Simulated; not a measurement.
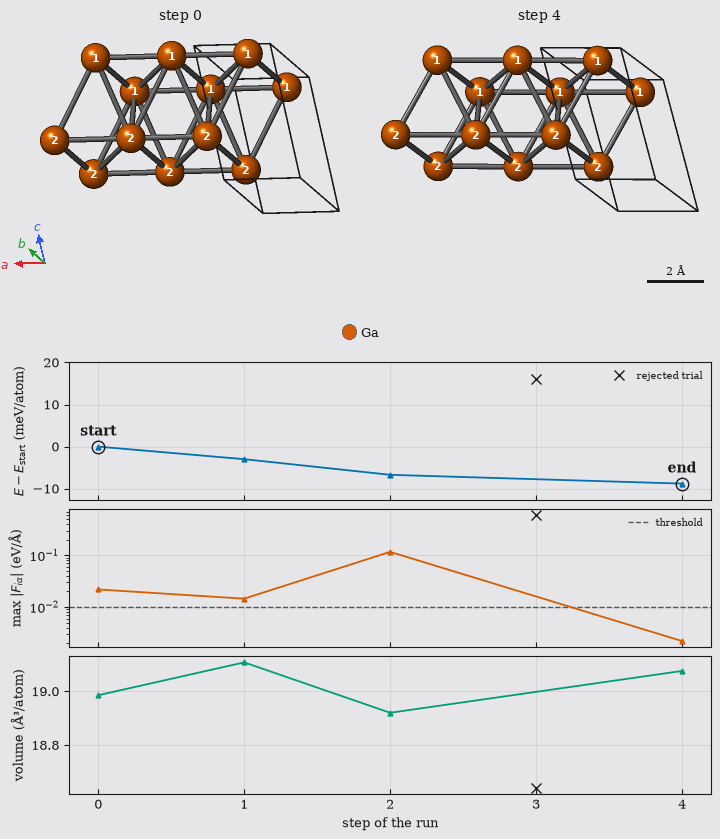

First and last geometry of a relaxation of crystalline Ga (a generated structure, set up in P-1), with the history of the run. Style: ball-and-stick. Shown: the cell of the calculation, repeated 3 × 2 × 1 with one cell outlined, from a free direction.

Theory: DFT PBE, scalar-relativistic, plane waves, PAW. Settings: plane-wave cutoff 420 eV; k-point mesh 22 × 20 × 12; occupations gaussian; smearing width 0.1 eV; no spin polarisation; cell and atoms relaxed; force threshold 0.01 eV/Å; at most 80 steps.

Did the run converge, and what did it change?

The run was cut off at its time limit before the program reported convergence, but its last step already meets the force threshold: the largest component is 0.0022 eV/Å against 0.01 eV/Å. The pressure is within 0.01 GPa of its target. The largest moves relative to the cell, 0.12 Å, are those of Ga1 and Ga2. Ga1 goes roughly along [1 −3 0]. Cell: a 2.764 → 2.904 Å (+5.0 %), b 2.905 → 2.916 Å (+0.4 %), c 5.355 → 5.346 Å (−0.2 %), α 78.8° → 79.5°, β 78.2° → 74.9°, γ 65.3° → 61.0°. Volume +0.5 %. Some distances before and after: Ga1–Ga2 3.337 → 3.089 Å, Ga1–Ga1 2.764 → 2.904 Å, Ga1–Ga2 (another image) 3.177 → 3.049 Å, Ga1–Ga1 (another image) 3.062 → 2.955 Å. Among the angles between lasting bonds that change: Ga1–Ga2–Ga1 172.4° → 163.6°, Ga1–Ga2–Ga2 112.5° → 117.0°, Ga1–Ga2–Ga2 67.5° → 63.0°. The space group stays P-1 (No. 2). After 3 accepted moves (4 points after the start) the energy has fallen by 8.8 meV per atom. Largest force component: 0.022 eV/Å at the start, 0.0022 eV/Å at the end. The pressure goes from 0.54 to −0.01 GPa. The line search rejected the trial step at point 3 of the run, counted from 0.

| step | E − E(0), meV/atom | largest force component, eV/Å | pressure, GPa | volume, Å³/atom | note |
| --- | --- | --- | --- | --- | --- |
| 0 | 0.00 | 0.0219 | 0.54 | 18.986 |  |
| 1 | -2.99 | 0.0145 | 0.12 | 19.108 |  |
| 2 | -6.70 | 0.1165 | 0.44 | 18.920 |  |
| 3 | 16.10 | 0.5901 | 1.86 | 18.640 | rejected |
| 4 | -8.80 | 0.0022 | -0.01 | 19.076 |  |

Cost: the PBE cell relaxation behind this (2 atoms in its input) was stopped at its time limit after 8.4 min of wall time on one thread of Arm Neoverse V2, with a peak memory of 1.6 GiB. The command was `dft run input.yaml --threads 1 --pin off --max-ram 2560MiB --backend cpu --events-out ev --progress --plain --runs-dir out`. The host was shared, so the time is rough. The program was a development build.
